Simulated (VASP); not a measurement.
## Ru: one change and its effect

System: Ru (Im-3m, 1 atom in the cell).
Method of run A: Kohn-Sham DFT of a periodic cell, PBE, VASP PAW PBE potentials, recommended, no spin polarisation (VASP 6.6.1).

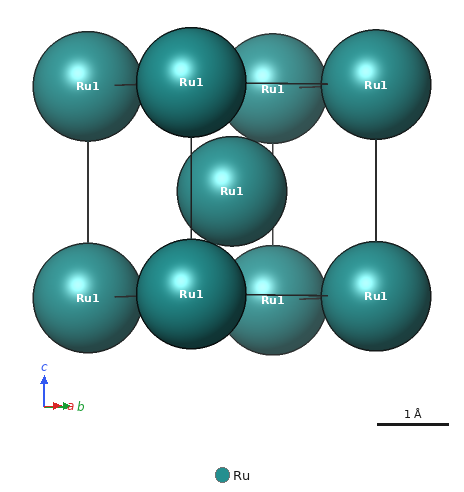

**Figure 1.** The input geometry (spheres-only view of the cell 2 times as large as that of the calculation, set on its symmetry axes, seen at an oblique angle; atoms are numbered from 1 in the order of the input).

INCAR, run A:
```
SYSTEM = Ru
  PREC = Accurate
  ENCUT = 600
  EDIFF = 1E-7
  ISMEAR = 0
  SIGMA = 0.1
  LREAL = .FALSE.
  LASPH = .TRUE.
  NELM = 80
  ALGO = Normal
  ISIF = 3
  LWAVE = .FALSE.
  LCHARG = .FALSE.
  GGA = PE
  IBRION = 2
  NSW = 90
  EDIFFG = -0.005
```

KPOINTS, run A:
```
Automatic mesh
0
G
  20 20 20
  0 0 0
```

POSCAR, run A:
```
Ru
1.0
   -1.5036946000      1.5036946000      1.5036946000
    1.5036946000     -1.5036946000      1.5036946000
    1.5036946000      1.5036946000     -1.5036946000
Ru
1
Direct
    0.0000000000      0.0000000000      0.0000000000
```

Launched with:
```bash
cat potpaw_PBE.64/Ru_pv/POTCAR > POTCAR
mpirun -np 1 vasp_std > vasp.out
```

Hardware: 1 thread of Intel Xeon (Sapphire Rapids), 64 GiB of memory available, shared host.

OSZICAR and lines of OUTCAR (run A):
```
N       E                     dE             d eps       ncg     rms          rms(c)
DAV:   1     0.113670377404E+03    0.11367E+03   -0.94990E+03  5632   0.151E+03
DAV:   2    -0.767914045327E+01   -0.12135E+03   -0.11711E+03  5795   0.376E+02
DAV:   3    -0.916787808008E+01   -0.14887E+01   -0.14530E+01  6513   0.451E+01
DAV:   4    -0.917379043281E+01   -0.59124E-02   -0.59019E-02  6530   0.301E+00
DAV:   5    -0.917384550809E+01   -0.55075E-04   -0.55062E-04  6697   0.236E-01    0.134E+01
DAV:   6    -0.862544018036E+01    0.54841E+00   -0.12297E+00  6313   0.145E+01    0.437E+00
DAV:   7    -0.858650200534E+01    0.38938E-01   -0.13238E-01  6619   0.403E+00    0.127E+00
[...]
   3 F= -.86093717E+01 E0= -.86039269E+01  d E =-.262778E-01
       N       E                     dE             d eps       ncg     rms          rms(c)
DAV:   1    -0.861043093606E+01   -0.10593E-02   -0.19233E-02  5767   0.204E+00    0.250E-01
DAV:   2    -0.860943342311E+01    0.99751E-03   -0.26867E-03  5761   0.661E-01    0.405E-02
DAV:   3    -0.860942124796E+01    0.12175E-04   -0.10281E-04  6256   0.122E-01    0.221E-02
DAV:   4    -0.860943458945E+01   -0.13341E-04   -0.84687E-06  5905   0.355E-02    0.309E-03
DAV:   5    -0.860943440511E+01    0.18434E-06   -0.19594E-07  4638   0.621E-03    0.146E-03
DAV:   6    -0.860943402645E+01    0.37866E-06   -0.21934E-08  3131   0.203E-03    0.116E-04
DAV:   7    -0.860943404326E+01   -0.16810E-07   -0.10967E-09  2984   0.494E-04
   4 F= -.86094340E+01 E0= -.86040051E+01  d E =-.263401E-01
[... from OUTCAR:]
  free energy    TOTEN  =        -8.60943404 eV
  energy without entropy =       -8.59857612  energy(sigma->0) =       -8.60400508
 E-fermi :  12.1546     XC(G=0): -13.8194     alpha+bet :-19.1046
  free  energy   TOTEN  =        -8.6094340433 eV
  energy  without entropy=       -8.5985761153  energy(sigma->0) =       -8.60400508
```

Run B used a changed input.

The two runs side by side:

| quantity | run A | run B |
| --- | --- | --- |
| outcome | converged | converged |
| free energy per atom (eV) | −8.6094 | −9.2111 |
| energy per atom, smearing taken to zero (eV) | −8.6040 | −9.2059 |
| gap on the mesh (eV) | 0.00 | 0.00 |
| pressure (GPa) | −0.04 | −0.01 |
| volume per atom (Å³) | 14.23 | 13.88 |
| largest force (eV/Å) | 0.000 | 0.000 |
| SCF iterations | 37 | 35 |
| irreducible k-points | 256 | 256 |

Which change of the input explains these differences?

The change (lines with − go, lines with + come):
```diff
+  IVDW = 12
```

The total energies belong to different models, so their difference says nothing on which is more stable or more accurate. The volume per atom goes from 14.23 to 13.88 Å³. The SCF takes 35 iterations over all geometry steps against 37.

OSZICAR and lines of OUTCAR (run B):
```
N       E                     dE             d eps       ncg     rms          rms(c)
DAV:   1     0.113670377404E+03    0.11367E+03   -0.94990E+03  5632   0.151E+03
DAV:   2    -0.767914045327E+01   -0.12135E+03   -0.11711E+03  5795   0.376E+02
DAV:   3    -0.916787808008E+01   -0.14887E+01   -0.14530E+01  6513   0.451E+01
DAV:   4    -0.917379043281E+01   -0.59124E-02   -0.59019E-02  6530   0.301E+00
DAV:   5    -0.917384550809E+01   -0.55075E-04   -0.55062E-04  6697   0.236E-01    0.134E+01
DAV:   6    -0.862544018036E+01    0.54841E+00   -0.12297E+00  6313   0.145E+01    0.437E+00
DAV:   7    -0.858650200534E+01    0.38938E-01   -0.13238E-01  6619   0.403E+00    0.127E+00
[...]
DAV:   8    -0.860198437439E+01   -0.26607E-06   -0.16081E-08  3395   0.201E-03    0.893E-05
DAV:   9    -0.860198437321E+01    0.11757E-08   -0.14084E-09  3074   0.580E-04
   3 F= -.92110954E+01 E0= -.92058487E+01  d E =-.550195E-02
       N       E                     dE             d eps       ncg     rms          rms(c)
DAV:   1    -0.860175824388E+01    0.22613E-03   -0.81289E-04  5803   0.422E-01    0.526E-02
DAV:   2    -0.860171615952E+01    0.42084E-04   -0.10917E-04  5791   0.134E-01    0.869E-03
DAV:   3    -0.860171586563E+01    0.29389E-06   -0.47716E-06  6214   0.264E-02    0.460E-03
DAV:   4    -0.860171719659E+01   -0.13310E-05   -0.35759E-07  5844   0.742E-03    0.653E-04
DAV:   5    -0.860171716223E+01    0.34367E-07   -0.88107E-09  3011   0.133E-03
   4 F= -.92110984E+01 E0= -.92058548E+01  d E =-.550491E-02
[... from OUTCAR:]
  energy without entropy =       -8.59122997  energy(sigma->0) =       -8.59647356
 E-fermi :  12.5963     XC(G=0): -13.9715     alpha+bet :-19.5832
  external pressure =       -0.05 kB  Pullay stress =        0.00 kB
  free  energy   TOTEN  =        -9.2110983832 eV
  energy  without entropy=       -9.2006111868  energy(sigma->0) =       -9.20585479
```

Wall time of the runs: PBE cell relaxation, 58 s; PBE+D3(BJ) cell relaxation, 61 s. They ran on one MPI rank of Intel Xeon Platinum 8488C (Sapphire Rapids). This isn't a like-for-like benchmark. The machines were shared, so the times are rough.
